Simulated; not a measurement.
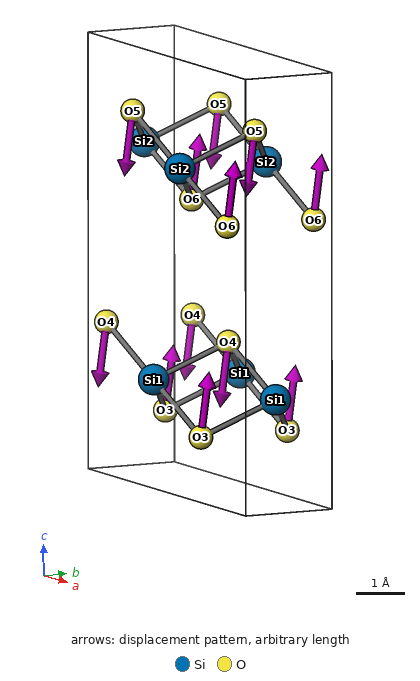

Phonons of crystalline SiO₂ (a generated structure), at the zone centre. The optical levels lie at 34 (×2), 82, 537 (×2), 538 (×2), 556 (×4), 686, 693, 836, 943 cm⁻¹. One mode is drawn. Displacements are drawn as purple arrows; their common scale and sign are arbitrary. The picture is a ball-and-stick view of the conventional cell (2 times the calculation's cell), seen from a free direction. Lengths and directions refer to the drawn axes.

Theory: DFT PBE+D3(BJ), scalar-relativistic, plane waves, PAW. Set-up: plane-wave cutoff 420 eV; k-point mesh 10 × 10 × 4; occupations fixed; no spin polarisation.

Frequencies are those without the non-analytic (LO–TO) term.

### To which level does it belong?

The level at 693 cm⁻¹. This is the A_g mode, optical level 7 of 9, counted from below (close levels taken together), Raman-active by symmetry. The Si atoms stay at rest; all motion is along [1 0 3]; atoms of one kind move against one another, with no net shift of their sublattice.

Time and hardware: the PBE+D3(BJ) phonon run behind this took 2.6 min on one thread of Intel Xeon 6975P-C (Granite Rapids), with a peak memory of 1.2 GiB. Launch command: `dft run input.yaml --threads 1 --pin off --max-ram 2560MiB --backend cpu --events-out ev --progress --plain --runs-dir out`. The host was shared, and the program was a development build.
